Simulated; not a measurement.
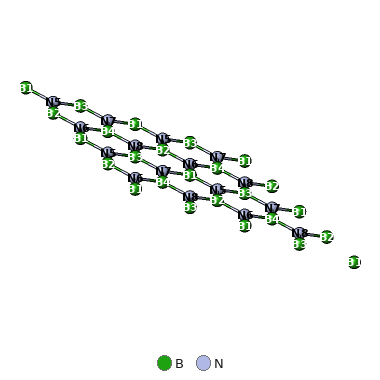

The system is CO on a two-dimensional sheet of BN of the honeycomb type (8 atoms of substrate and one adsorbate in a 2 × 2 cell); the picture shows it without the atoms that are moved over the map. CO (O end down) is moved over the surface cell at a fixed height above a rigid substrate; the origin of the map has the adsorbate above B1; the height is held at 2.90 Å. Places are given modulo a cell vector. The map is drawn in real space over the plane of the surface. The scan uses a 6 × 6 grid; 10 points were computed and 26 follow by symmetry. Places are given in fractions of the 1 × 1 surface cell. All energies are given in meV relative to the lowest grid point. At a fixed height the lowest place need not be the adsorption site. Level of theory: DFT PBE+D3(BJ), scalar-relativistic, plane waves, PAW. Settings: cutoff 420 eV, k-mesh 6×6×1, gaussian smearing 0.05 eV, no spin polarisation.

Range: position of O9 along the first surface vector from 0.000 to 0.833; position of O9 along the second surface vector from 0.000 to 0.833.

**Predict the map.**

The lowest grid point is at a sixfold hollow (B–B–B–N–N–N), (4/6, 2/6) of the cell vectors. The highest grid point, the top site over a surface N atom, (2/6, 4/6) of the cell vectors, lies 34.4 meV above the lowest.

```tsv
second ↓, first →	0/6	1/6	2/6	3/6	4/6	5/6
5/6	10.2	18.9	27.6	27.6	18.9	10.2
4/6	14.2	27.6	34.4	27.6	14.2	7.5
3/6	16.1	27.6	27.6	16.1	4.7	4.7
2/6	14.2	18.9	14.2	4.7	0.0	4.7
1/6	10.2	10.2	7.5	4.7	4.7	7.5
0/6	8.2	10.2	14.2	16.1	14.2	10.2
```

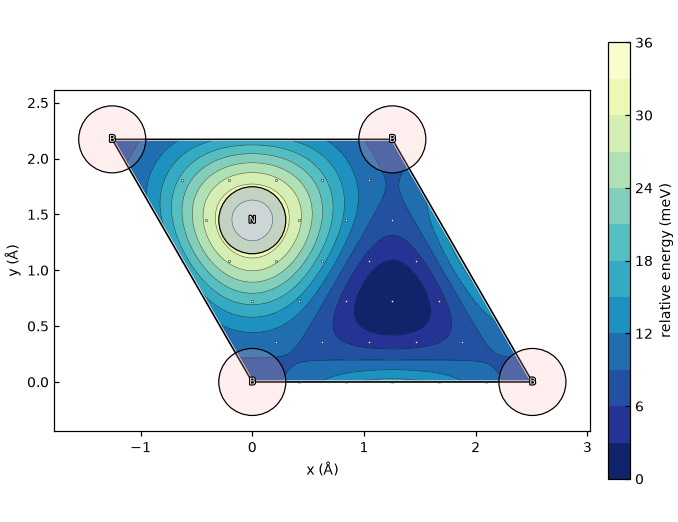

In the figure: filled contours, dots at the grid points, labelled circles for the atoms of the top layer, the outline of one cell of the plane. Between grid points the surface is interpolated.

Each point was launched as `dft run input.yaml --threads 1 --pin off --max-ram 3072MiB --backend cpu --events-out ev --progress --plain --runs-dir out`. The whole map (10 points run) took 2.8 min on 1 thread of Arm Neoverse V2, on a shared host.

PAW datasets: the set soft_1.
